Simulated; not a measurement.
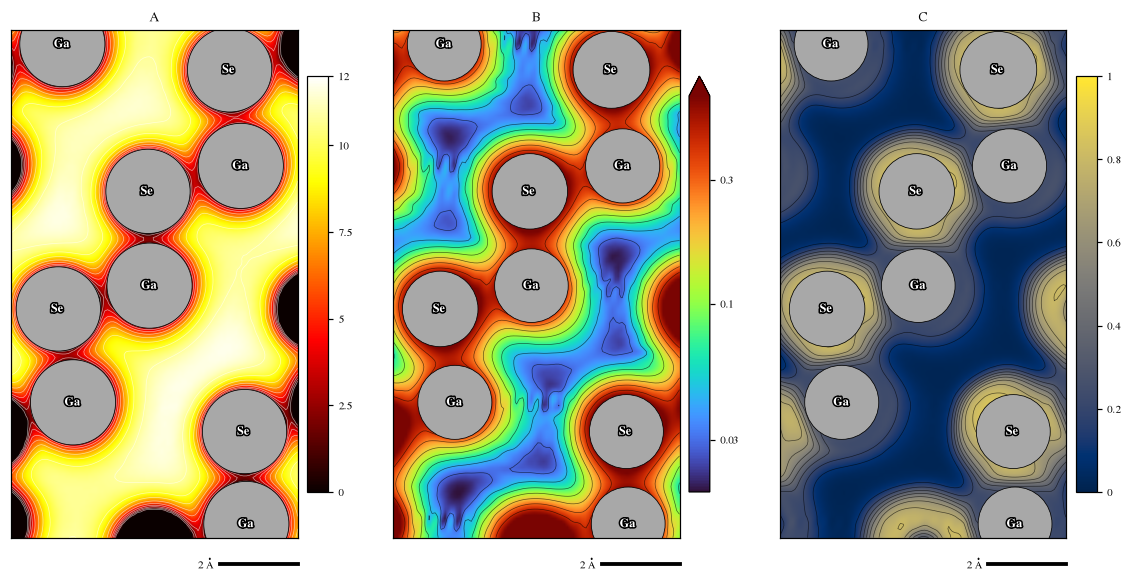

Ga$_{7}$Se$_{12}$: 3 fields on the (011̄) plane of the conventional cell, with unlabelled colour scales. Grey discs cover the atomic cores.

Space group P1; a generated structure, not necessarily the stable one; computed without spin polarisation.

Computed with an electronic-structure code, DFT PBEsol, scalar-relativistic, plane waves, PAW.

```yaml
crystal:
  lattice:
    - [-6.64726, -0.03834, 0.15493]
    - [-1.07479, 5.67568, -6.04816]
    - [-1.14295, -5.85697, -6.20329]
  atoms:
    - { symbol: Ga, position: [0.53958, 0.25410, 0.74121] }
    - { symbol: Ga, position: [0.03578, 0.75638, 0.25316] }
    - { symbol: Ga, position: [0.26018, 0.98995, 0.50553] }
    - { symbol: Ga, position: [0.77767, 0.49784, 0.00461] }
    - { symbol: Ga, position: [0.00675, 0.41730, 0.57587] }
    - { symbol: Ga, position: [0.24218, 0.32712, 0.15883] }
    - { symbol: Ga, position: [0.73575, 0.83966, 0.67748] }
    - { symbol: Se, position: [0.19702, 0.18597, 0.70240] }
    - { symbol: Se, position: [0.71491, 0.69453, 0.19311] }
    - { symbol: Se, position: [0.43833, 0.46247, 0.93346] }
    - { symbol: Se, position: [0.92286, 0.95842, 0.44077] }
    - { symbol: Se, position: [0.24529, 0.51891, 0.36088] }
    - { symbol: Se, position: [0.71802, 0.03093, 0.87005] }
    - { symbol: Se, position: [0.42930, 0.06408, 0.23641] }
    - { symbol: Se, position: [0.97335, 0.61825, 0.77314] }
    - { symbol: Se, position: [0.69458, 0.36230, 0.49710] }
    - { symbol: Se, position: [0.27435, 0.90464, 0.07342] }
    - { symbol: Se, position: [0.93364, 0.24670, 0.09715] }
    - { symbol: Se, position: [0.43719, 0.75093, 0.60324] }
```

Match the panels to the quantities (electron localisation function, electrostatic potential energy of an electron and valence pseudo-density).

Panel A: electrostatic potential energy of an electron (low next to the atoms, rising into the space between them). Panel B: valence pseudo-density. Panel C: electron localisation function. From the grid: Ga–Se (2.37 Å): ρ is about 0.57 e/Å³ halfway; the ELF is about 0.70 at the midpoint. Ga–Se (2.42 Å): ρ is about 0.53 e/Å³ halfway; the ELF is about 0.70 at the midpoint.

Cost: the PBEsol single point behind this (19 atoms in its input) needed 2.8 min of wall time on 4 threads of AMD EPYC 7R43 (Zen 3), with a peak memory of 2.9 GiB. The command was `dft run input.yaml --threads 4 --pin off --max-ram 9216MiB --backend cpu --events-out ev --progress --plain --runs-dir out`. The host was shared, so the time is rough. The program was a development build.
